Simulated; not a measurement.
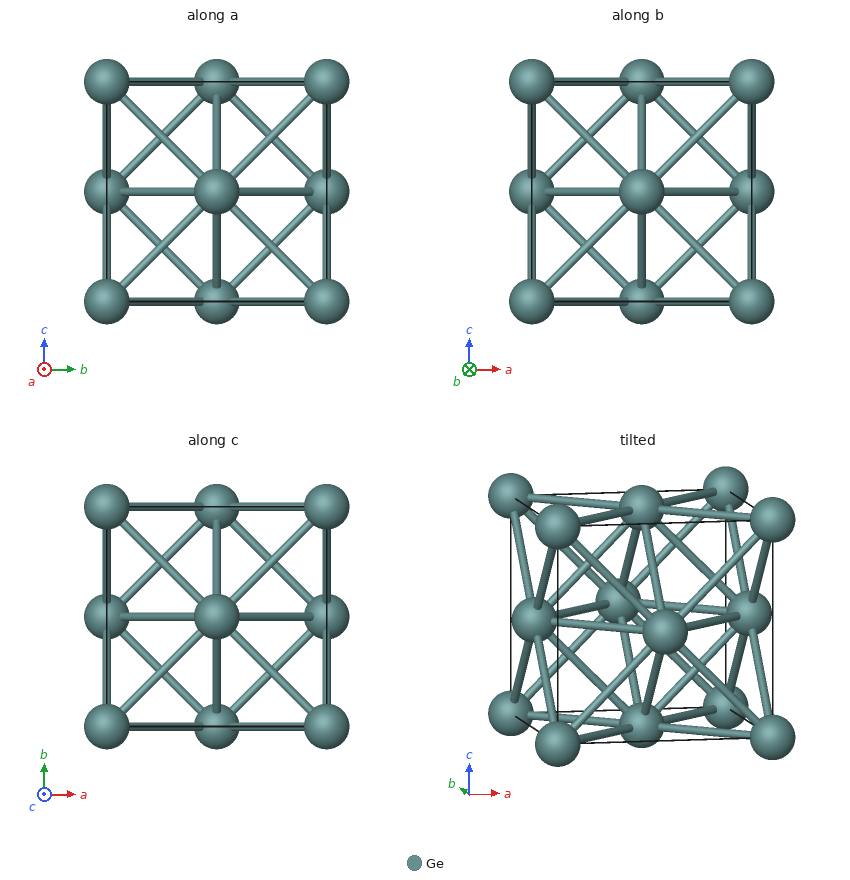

An orthographic ball-and-stick view of the structure, along the a axis, along the b axis, along the c axis and slightly off an axis. The parallelepiped is the conventional unit cell.

Lattice parameters: a = 4.363 Å, b = 4.363 Å, c = 4.363 Å, α = 90.00°, β = 90.00°, γ = 90.00°. Put a along x and b in the xy plane.

Give the structure in the form of a POSCAR file.

```
Ge
1.0
     4.363    0.000    0.000
     0.000    4.363    0.000
     0.000    0.000    4.363
Ge
4
Direct
  0.0000 0.0000 0.0000
  0.0000 0.5000 0.5000
  0.5000 0.0000 0.5000
  0.5000 0.5000 0.0000
```

Its origin is a structure type filled with this element by a generator (whether the element takes this form wasn't checked). The cell was then strained or its atoms displaced on purpose. The program was used for an electronic-structure calculation on it.

Time and hardware: the run behind this took 10 s of wall time on one thread (processor not recorded). Launch command: `dft run input.yaml --threads 1 --pin off --max-ram 2048MiB --backend cpu --events-out ev --progress --plain --runs-dir out`. The program was a development build.
